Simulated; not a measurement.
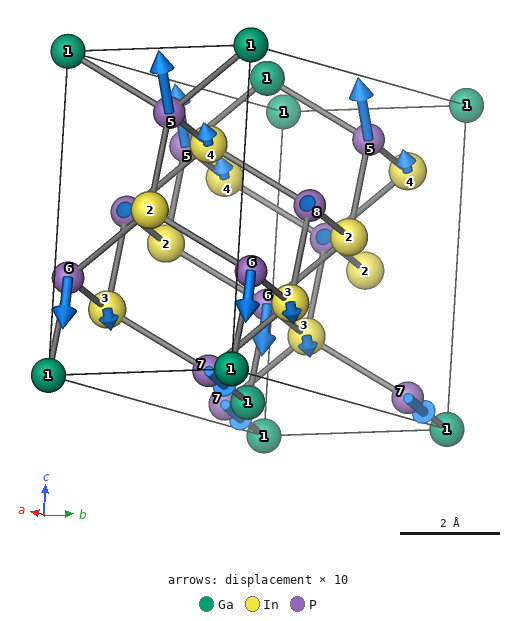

This is a relaxation of a crystal of In₃GaP₄ (a generated structure, set up in Cm). The starting structure is drawn; blue arrows show the displacements (the part carried along by the change of the cell is left out), 10 times their true length.

Style: ball-and-stick. Shown: the conventional cell (2 times the calculation's cell), from a free direction. Lengths and directions refer to the drawn axes.

Level of theory: DFT, PBE, plane waves, PAW. Settings: plane-wave cutoff 420 eV; k-point mesh 6 × 6 × 4; occupations fermi dirac; smearing width 0.02 eV; no spin polarisation; cell and atoms relaxed; force threshold 0.005 eV/Å.

> Atoms of which element are displaced furthest, and by how much?

Phosphorus: up to 0.14 Å, against 0.05 Å for indium.

> What happened in the run?

The energy falls by 183 meV per atom in 4 accepted moves (5 points after the start). Largest force component: 1.7 eV/Å at the start, 0.0033 eV/Å at the end. The pressure goes from 15.00 to 0.03 GPa. The SCF was repeated once at an unchanged geometry on a basis and grid sized afresh for the cell, which shifted the energy by 1.3 meV per atom at most. P7 moves most relative to the cell: 0.14 Å along [−3 0 −1]. By element the largest moves are P 0.14 Å, In 0.05 Å, Ga 0.01 Å. The volume changes by +16.8 %, with a 13.019 → 13.705 Å (+5.3 %), b 3.925 → 4.131 Å (+5.2 %), c 6.799 → 7.165 Å (+5.4 %). Near-neighbour distances that change, for instance: In2–P5 2.404 → 2.609 Å, In2–P6 2.404 → 2.582 Å, In2–P8 2.404 → 2.566 Å, In3–P7 2.404 → 2.555 Å. Among the angles between lasting bonds that change: Ga1–P5–Ga1 109.5° → 114.4°, P5–Ga1–P5 109.5° → 114.4°, In2–P5–In4 109.5° → 105.2°. The space group stays Cm (No. 8).

Timing: the PBE relaxation behind this (8 atoms in its input) took 30 s of wall time on 4 threads of Intel Xeon Platinum 8488C (Sapphire Rapids), with a peak memory of 0.79 GiB. Command: `dft run input.yaml --threads 4 --pin off --max-ram 6451MiB --backend cpu --events-out ev --progress --plain --runs-dir out`. The host was shared, so the time is rough. The program was a development build.
